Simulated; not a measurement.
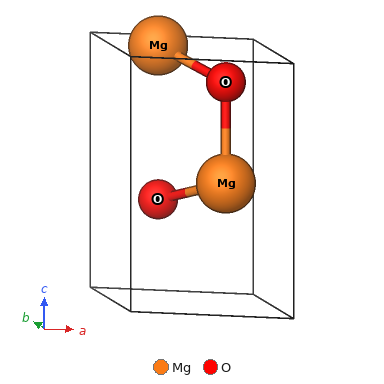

System: MgO, space group P6_3mc (No. 186) (cell built by us, not taken from a database). The picture shows the conventional cell.

Input file:
```
crystal:
  lattice:
    - [3.3019727028, 1.0e-10, 0.0]
    - [-1.6509863515, 2.8595922432, 0.0]
    - [0.0, 0.0, 5.024478598]
  atoms:
    - { symbol: Mg, position: [0.3333333333, 0.6666666667, -0.0108833784] }
    - { symbol: Mg, position: [0.6666666667, 0.3333333333, 0.4891166216] }
    - { symbol: O, position: [0.3333333333, 0.6666666667, 0.3858833784] }
    - { symbol: O, position: [0.6666666667, 0.3333333333, 0.8858833784] }
kpoints:
  mp_grid: { grid: [9, 9, 4] }
hamiltonian:
  xc: pbesol
scf:
  occupations: { method: fixed }
phonons:
  method: dfpt
  dielectric: true
  qpoints: [[0, 0, 0]]
  rigid_motions: translations
```

Launched with:
```bash
dft run input.yaml --threads 2 --pin off --max-ram 2211MiB --backend cpu --events-out ev --progress --plain --runs-dir out
```

Calculation: perturbation theory at the zone centre of a relaxed insulator, optical modes (intensities summed over a level), dielectric tensors and Born charges, a negative frequency is imaginary, spin-unpolarised plane waves. Level: PBEsol.

periodic directions 3; potentials PAW; wave cutoff 420 eV; k mesh 9×9×4.

Describe the result: the infrared spectrum of the zone-centre phonons.

The strongest infrared line is at 520.2 cm⁻¹, followed by 432.9 (56 % of it).

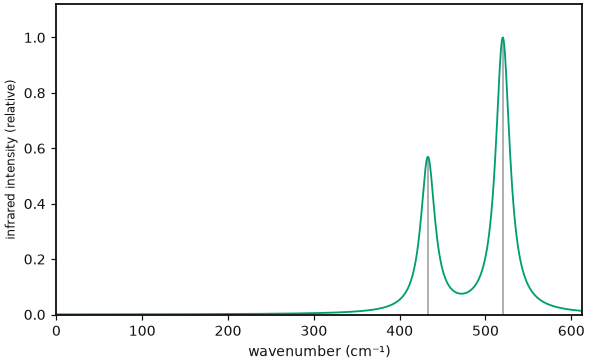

Lines are broadened by Lorentzians of 20 cm⁻¹ full width; the spectrum is scaled to its strongest line. These are zero-field (TO) frequencies; inactive modes don't show.

Keep in mind: response not fully shown to be converged on the k mesh.

The PBEsol phonon run behind this took 99 s on 2 threads of Arm Neoverse N1, with a peak memory of 0.69 GiB. The host was shared, so the time is rough. The program was a development build.
